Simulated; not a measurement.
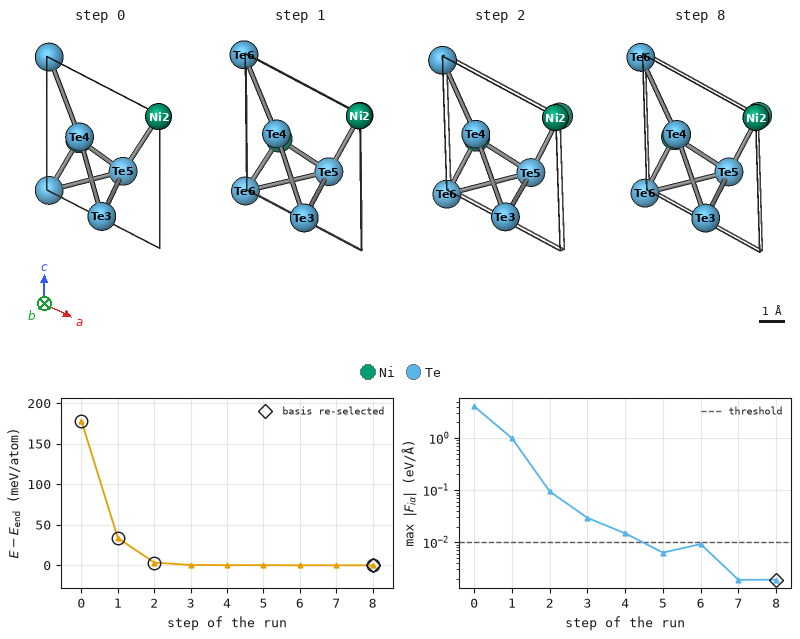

Frames of a relaxation of crystalline NiTe$_{2}$ (built on the anatase type), marked on the history of the run. The picture is a ball-and-stick view of the cell of the calculation, reduced to other axes, seen along the b axis. Lengths and directions refer to the drawn axes.

Case: shaken.

The calculation used an electronic-structure code, DFT, PBEsol, plane waves, PAW. Set-up: plane-wave cutoff 420 eV; k-point mesh 6 × 6 × 6; occupations fermi dirac; smearing width 0.05 eV; no spin polarisation; cell and atoms relaxed; force threshold 0.01 eV/Å; at most 120 steps.

Q: Describe the path.

A: Over 7 accepted moves (8 points after the start) the energy falls by 178 meV per atom. The largest force component goes from 4.1 to 0.0019 eV/Å. Pressure: 7.92 GPa at the start and 0.00 GPa at the end. At 1 point the geometry stayed and the basis and grid were re-selected for the new cell (energy shift of 0.1 meV per atom at most each time). The largest move relative to the cell is that of a Te atom, 0.29 Å along [−1 0 −1]. Largest moves by element: Te 0.29 Å, Ni 0.19 Å. The volume changes by +1.4 %, with a 5.114 → 5.187 Å (+1.4 %), b 5.183 → 5.186 Å (+0.1 %), c 5.948 → 6.003 Å (+0.9 %), α 115.7° → 113.8°, β 113.8° → 117.2°, γ 91.4° → 90.2°. Among the contacts that change: Te–Te 3.974 → 3.480 Å, Ni–Te 2.195 → 2.605 Å, Te–Te 3.074 → 3.482 Å, Te–Te 3.366 → 3.768 Å. Bond angles that change, for instance: Te–Ni–Te 81.8° → 95.2°, Te–Ni–Te 95.0° → 84.7°, Te–Ni–Te 170.2° → 179.9°. The space group (tolerance 0.01 Å) goes from P1 (No. 1) to C2/c (No. 15). The run took 8.3 min on 2 threads of Intel(R) Xeon(R) Processor @ 2.50GHz (Skylake/Cascade Lake), on a shared host, peak memory 0.89 GiB. Energy changes below include the shifts from bases selected anew. From step 0 to 1: a Te atom moves most (0.20 Å), volume +4.2 %, energy −145 meV per atom. From step 1 to 2: a Te atom moves most (0.17 Å), volume −4.0 %, energy −30.4 meV per atom. From step 2 to 8: a Te atom moves most (0.06 Å), volume +1.4 %, energy −3.4 meV per atom.
